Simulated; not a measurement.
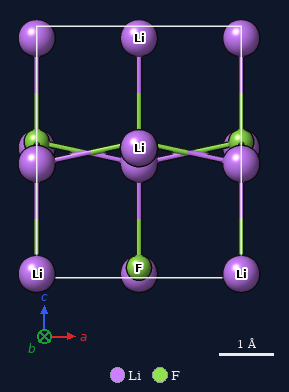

Starting structure of solid Li3F2 (a generated structure, set up in Fmm2). A ball-and-stick model of the conventional cell (4 times the calculation's cell), seen along the b axis. Lengths and directions refer to the drawn axes.

Level of theory: DFT PBE, scalar-relativistic, plane waves, PAW.

Input
```yaml
crystal:
  lattice:
    - [0.0, 6.3434025723, 2.3720719107]
    - [1.928239867, 0.0, 2.3720719107]
    - [1.928239867, 6.3434025723, 0.0]
  atoms:
    - { symbol: Li, position: [0.0152968399, 0.0152968399, 0.9847031601] }
    - { symbol: Li, position: [0.2772257195, 0.627643904, 0.372356096] }
    - { symbol: Li, position: [0.627643904, 0.2772257195, 0.7227742805] }
    - { symbol: F, position: [0.8689448199, 0.2109052828, 0.7890947172] }
    - { symbol: F, position: [0.2109052828, 0.8689448199, 0.1310551801] }
basis:
  ecutwfc: 420
kpoints:
  mp_grid: { grid: [12, 12, 12] }
hamiltonian:
  xc: pbe
scf:
  occupations: { method: gaussian, width: 0.1 }
output:
  forces: true
  stress: true
  eigenvalues: true
relax:
  adjacent_minimum: "off"
  f_tol: 0.01
  max_steps: 80
  cell: { stress_tol: 0.05 }
```

Launched with:
```bash
dft run input.yaml --threads 1 --pin off --max-ram 2560MiB --backend cpu --events-out ev --progress --plain --runs-dir out
```

Predict the outcome.

The energy falls by 8.2 meV per atom in 14 accepted moves (21 points after the start). The largest force component goes from 0.0039 to 0.0013 eV/Å. The pressure goes from 0.01 to 0.00 GPa. The line search rejected the trial steps at points 11, 15 of the run, counted from 0. At 5 points the geometry stayed and the basis and grid were re-selected for the new cell (energy shift of 1.0 meV per atom at most each time). The largest moves relative to the cell, 0.19 Å, are those of Li2 and Li3. Li3 goes roughly along +c. By element the largest moves are Li 0.19 Å, F 0.17 Å. The volume changes by −3.6 %, with a 3.856 → 4.065 Å (+5.4 %), b 12.687 → 13.539 Å (+6.7 %), c 4.744 → 4.064 Å (−14.3 %). Near-neighbour distances that change, for instance: Li2–F4 2.788 → 2.033 Å, Li1–F4 2.172 → 2.354 Å, Li2–F4 (another image) 1.958 → 2.032 Å, Li2–F5 1.995 → 2.019 Å. New near contacts form: Li2–F4 (2.79 → 2.03 Å), Li3–F5 (2.79 → 2.03 Å). Bond angles that change, for instance: F4–Li2–F4 155.5° → 177.6°, Li2–F4–Li2 155.5° → 177.6°, F4–Li2–F5 103.6° → 91.2°. The space group (tolerance 0.01 Å) goes from Fmm2 (No. 42) to I4/mmm (No. 139).

Final geometry:

```
Li F
1.0
     0.00000    6.76951    2.03188
     2.03241    0.00000    2.03188
     2.03241    6.76951    0.00000
Li F
3 2
Direct
  0.99975 0.99975 0.00025
  0.32301 0.67705 0.32295
  0.67705 0.32301 0.67699
  0.82622 0.17398 0.82602
  0.17398 0.82622 0.17378
```

The end point in the same view:

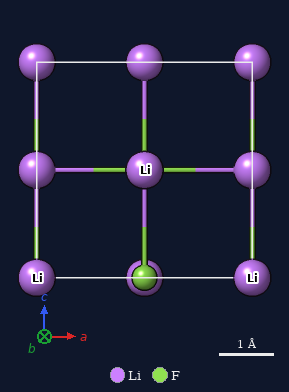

Cost: the PBE cell relaxation behind this (5 atoms in its input) needed 8.9 min of wall time on one thread of Arm Neoverse V2, with a peak memory of 0.58 GiB. The host was shared, and the program was a development build.
